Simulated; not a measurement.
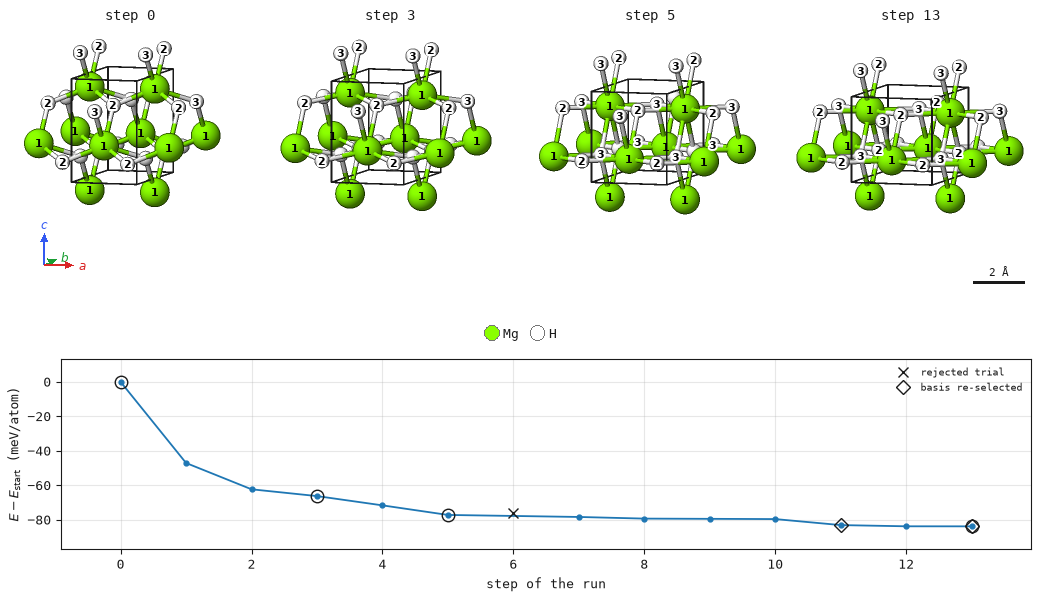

Frames of a relaxation of a crystal of MgH2 (a generated structure, set up in Imm2) (coarse preliminary run), marked on the history of the run. Style: ball-and-stick. Shown: the conventional cell (2 times the calculation's cell), slightly off an axis. Lengths and directions refer to the drawn axes.

Level of theory: DFT PBE, scalar-relativistic, plane waves, PAW.

The input:
```yaml
crystal:
  lattice:
    - [-1.34808434, 2.37615777, 2.05213045]
    - [1.34808434, -2.37615777, 2.05213045]
    - [1.34808434, 2.37615777, -2.05213045]
  atoms:
    - { symbol: Mg, position: [0.36561842, 0.86561842, 0.5] }
    - { symbol: H, position: [0.97895688, 0.22392347, 0.75503341] }
    - { symbol: H, position: [0.46889005, 0.22392347, 0.24496659] }
basis:
  ecutwfc: 420
kpoints:
  mp_grid: { grid: [8, 8, 8] }
hamiltonian:
  xc: pbe
scf:
  occupations: { method: gaussian, width: 0.1 }
  lower_state_search: "off"
output:
  forces: true
  stress: true
  eigenvalues: true
relax:
  adjacent_minimum: "off"
  f_tol: 0.04
  max_steps: 70
  cell: { stress_tol: 0.4 }
```

Run as
```bash
dft run input.yaml --threads 1 --pin off --max-ram 2560MiB --backend cpu --events-out ev --progress --plain --runs-dir out
```

Question: Describe the path.

Answer: The largest move relative to the cell is that of Mg1, 0.32 Å along −c. By element the largest moves are Mg 0.32 Å, H 0.16 Å. The drawn cell changes as follows: a 2.696 → 3.332 Å (+23.6 %), b 4.752 → 4.758 Å (+0.1 %), c 4.104 → 3.392 Å (−17.4 %); the volume changes by +2.2 %. Some distances before and after: Mg1–H2 2.899 → 2.069 Å, Mg1–Mg1 2.696 → 3.332 Å, Mg1–H2 (another image) 1.874 → 2.049 Å, Mg1–H2 (another image) 1.906 → 2.069 Å. New near contacts form: Mg1–H2 (2.90 → 2.07 Å), Mg1–H3 (2.90 → 2.07 Å). Bond angles that change, for instance: H2–Mg1–H3 143.8° → 180.0°, Mg1–H3–Mg1 129.4° → 109.5°, H2–Mg1–H2 129.4° → 109.5°. The space group (tolerance 0.01 Å) goes from Imm2 (No. 44) to Immm (No. 71). Over 10 accepted moves (13 points after the start) the energy falls by 83.8 meV per atom. Largest force component: 0.27 eV/Å at the start, 0.0018 eV/Å at the end. Pressure: 10.81 GPa at the start and 0.01 GPa at the end. The line search rejected the trial step at point 6 of the run, counted from 0. The SCF was repeated twice at an unchanged geometry on a basis and grid sized afresh for the cell, which shifted the energy by 3.5 meV per atom at most. The run took 45 s on 1 thread of Arm Neoverse V1, with other jobs on the host, peak memory 0.3 GiB. Energy changes below include the shifts from bases selected anew. From step 0 to 3: Mg1 moves most (0.16 Å), volume +10.0 %, energy −66.2 meV per atom. From step 3 to 5: Mg1 moves most (0.20 Å), volume −7.1 %, energy −10.9 meV per atom. From step 5 to 13: H atoms move most (0.03 Å), energy −6.6 meV per atom.

| step | E − E(0), meV/atom | largest force component, eV/Å | pressure, GPa | volume, Å³/atom | note |
| --- | --- | --- | --- | --- | --- |
| 0 | 0.00 | 0.2673 | 10.81 | 8.765 |  |
| 1 | -47.06 | 0.1784 | 4.42 | 9.438 |  |
| 2 | -62.31 | 0.1019 | 0.15 | 9.922 |  |
| 3 | -66.25 | 0.0388 | 0.52 | 9.645 |  |
| 4 | -71.63 | 0.0706 | 0.08 | 9.314 |  |
| 5 | -77.19 | 0.0550 | 0.69 | 8.964 |  |
| 6 | -75.98 | 0.1768 | 0.18 | 9.033 | rejected |
| 7 | -78.36 | 0.0058 | 0.23 | 9.020 |  |
| 8 | -79.31 | 0.0006 | -0.11 | 8.995 |  |
| 9 | -79.45 | 0.0265 | 0.40 | 8.860 |  |
| 10 | -79.59 | 0.0003 | -0.06 | 8.944 |  |
| 11 | -83.07 | 0.0003 | 0.25 | 8.944 | same geometry, new basis |
| 12 | -83.77 | 0.0020 | 0.01 | 8.960 |  |
| 13 | -83.80 | 0.0018 | 0.01 | 8.960 | same geometry, new basis |
